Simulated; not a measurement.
Consider MoS2.

```yaml
crystal:
  lattice:
    - [-3.08420, 1.78687, -12.51113]
    - [1.57685, 2.72866, 0.00102]
    - [4.87097, -2.81512, 0.73738]
  atoms:
    - { symbol: Mo, position: [0.75694, 0.00000, 0.70567] }
    - { symbol: Mo, position: [0.25694, 0.50000, 0.70567] }
    - { symbol: S, position: [0.89378, 0.50001, 0.70928] }
    - { symbol: S, position: [0.39378, 0.00001, 0.70928] }
    - { symbol: S, position: [0.60622, 0.99999, 0.29072] }
    - { symbol: S, position: [0.10622, 0.49999, 0.29072] }
    - { symbol: Mo, position: [0.74306, 0.50000, 0.29433] }
    - { symbol: Mo, position: [0.24306, 0.00000, 0.29433] }
    - { symbol: S, position: [0.85998, 0.00001, 0.17896] }
    - { symbol: S, position: [0.35998, 0.50001, 0.17896] }
    - { symbol: S, position: [0.64002, 0.50000, 0.82104] }
    - { symbol: S, position: [0.14002, 0.00000, 0.82104] }
```

Space group C2/m; started from the CdCl2 (3R octahedral) bulk prototype, which need not be the ambient phase; changed on purpose from its base cell (shaken); computed without spin polarisation.

Level of theory: DFT, PBEsol, plane waves, PAW.

What can the converged valence pseudo-density and electron localisation function tell about the bonding?

Answer. Mo–S (2.45 Å): the density is about 0.54 e/Å³ at the midpoint; the ELF peaks at about 0.85 in the valence shell of S, 0.8 Å from its nucleus, and is about 0.40 at the midpoint.

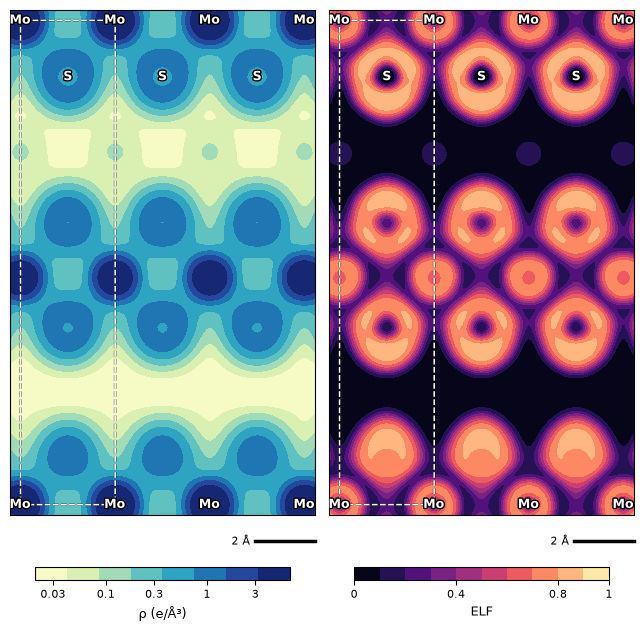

Computed valence pseudo-density and electron localisation function on the (101) plane of the conventional cell, in this order. Atoms just off the plane (S, 0.3 Å away and Mo, 0.3 Å away) can leave unmarked features too.

The PBEsol relaxation behind this (6 atoms in its input) took 7.4 min on 2 threads of Arm Neoverse V1, with a peak memory of 0.52 GiB. The command was `dft run input.yaml --threads 2 --pin off --max-ram 2211MiB --backend cpu --events-out ev --progress --plain --runs-dir out`. The host was shared, so the time is rough. The program was a development build.
